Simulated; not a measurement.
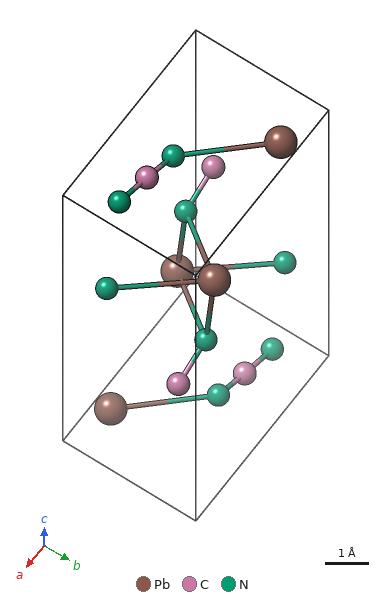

Ball-and-stick representation of a periodic structure, projected along [111]. Thin lines show the conventional unit cell, with boundary atoms drawn in all their periodic places.

Edges and angles: a = 5.459 Å, b = 3.801 Å, c = 11.533 Å, α = 90.00°, β = 90.00°, γ = 90.00°.

Treated as bonds: C–N up to 1.71 Å, N–Pb up to 2.82 Å (cut-off distances).

The composition is PbCN₂.

**What is the coordination of C?**

Each C has two N in a linear arrangement at about 1.2 Å.

**What extended units do the bonds make?**

The bonds build PbCN2 layers parallel to (001).

The cell started as a structure as deposited in the Crystallography Open Database. The cell was then strained or its atoms displaced on purpose. An electronic-structure calculation with the program was run on it.

At this level of theory the cell isn't at rest (compressed, at 9 GPa and force components up to 1.5 eV/Å), so its distances can differ from those at equilibrium, the more so the softer the solid.

Run time: the run behind this (16 atoms in its input) took 33 s of wall time on one thread (processor not recorded). The command was `dft run input.yaml --threads 1 --pin off --max-ram 3072MiB --backend cpu --events-out ev --progress --plain --runs-dir out`. The program was a development build.
